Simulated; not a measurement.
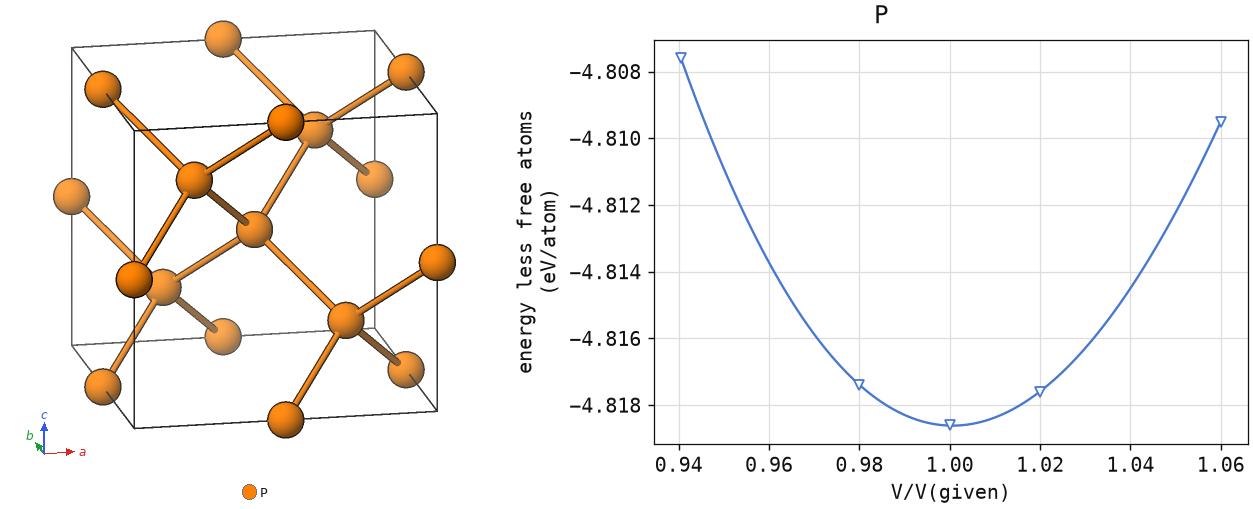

Plotted: energy less free atoms against V/V(given) for P, space group Fd-3m (No. 227). The conventional cell is drawn beside the plot.

The given structure:
```cif
data_structure
_symmetry_space_group_name_H-M 'P 1'
_symmetry_Int_Tables_number 1
_cell_length_a 3.8752
_cell_length_b 3.8752
_cell_length_c 3.8752
_cell_angle_alpha 60.000
_cell_angle_beta 60.000
_cell_angle_gamma 60.000
_cell_volume 41.15
loop_
_atom_site_label
_atom_site_type_symbol
_atom_site_fract_x
_atom_site_fract_y
_atom_site_fract_z
_atom_site_occupancy
P1 P 0.00000 0.00000 0.00000 1
P2 P 0.25000 0.25000 0.25000 1
```

Computed with an electronic-structure code: periodic Kohn-Sham DFT of a crystal at fixed atoms, scaled to the stated factor times the given cell; pressure positive in compression, energy less spherical unpolarised free atoms. Level: PBE.

- method: all-electron LAPW
- relativity: scalar
- k mesh: 11×11×11
- occupations: Fermi–Dirac
- smearing width: 0.08 eV
- basis error target: 0.5 (meV/atom)
- nucleus: Gaussian

V(given) is 20.57 Å³/atom.

From this curve and the settings, what does the calculation give for the pressure at the same points?

The pressure falls from 2.999 GPa at V/V(given) 0.941 to −2.294 GPa at 1.060, and changes sign near 1.001.

```json
{"V/V(given)": "0.941", "pressure (GPa)": "2.999"}
{"V/V(given)": "0.980", "pressure (GPa)": "0.930"}
{"V/V(given)": "1.000", "pressure (GPa)": "0.031"}
{"V/V(given)": "1.020", "pressure (GPa)": "-0.796"}
{"V/V(given)": "1.060", "pressure (GPa)": "-2.294"}
```

Timing: 5 timed runs behind this (inputs of 2 atoms) needed 6.2 to 9.4 s of wall time each (median 6.5 s), on one thread (processor not recorded). The program was a development build.
